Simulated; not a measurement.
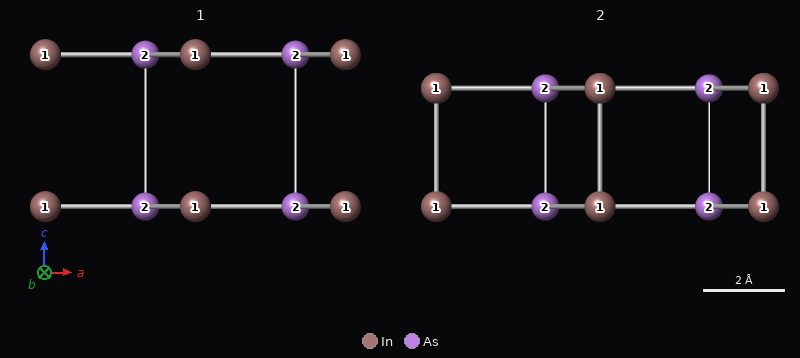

Two geometries of a crystal of InAs (a generated structure, set up in P-6m2), drawn at one scale. One is the start of a relaxation, the other its converged end. The picture is a ball-and-stick view of the cell of the calculation, seen along the b axis.

Level of theory: DFT PBE+D3(BJ), scalar-relativistic, plane waves, PAW. (plane-wave cutoff 420 eV; k-point mesh 15 × 15 × 16; occupations gaussian; smearing width 0.1 eV; no spin polarisation; cell and atoms relaxed; force threshold 0.01 eV/Å; at most 80 steps)

**Which one is relaxed?**

Structure 2 is the relaxed one. Over 9 accepted moves (11 points after the start) the energy falls by 0.476 eV per cell of the calculation. All forces vanish by symmetry, so only the cell relaxes. The pressure goes from 4.20 to 0.02 GPa. The line search rejected the trial step at point 7 of the run, counted from 0. The SCF was repeated once at an unchanged geometry on a basis and grid sized afresh for the cell, which shifted the energy by 0.8 meV per cell of the calculation at most. No atom moves by more than 0.005 Å relative to the cell. Cell: a = b 4.311 → 4.701 Å (+9.0 %), c 3.780 → 2.942 Å (−22.2 %). Volume −7.5 %. Among the contacts that change: As2–As2 3.780 → 2.942 Å, In1–In1 3.780 → 2.942 Å, In1–As2 2.489 → 2.714 Å. The space group stays P-6m2 (No. 187). Cost: 6.1 min on 1 thread of Arm Neoverse V2, on a shared host, peak memory 0.58 GiB.
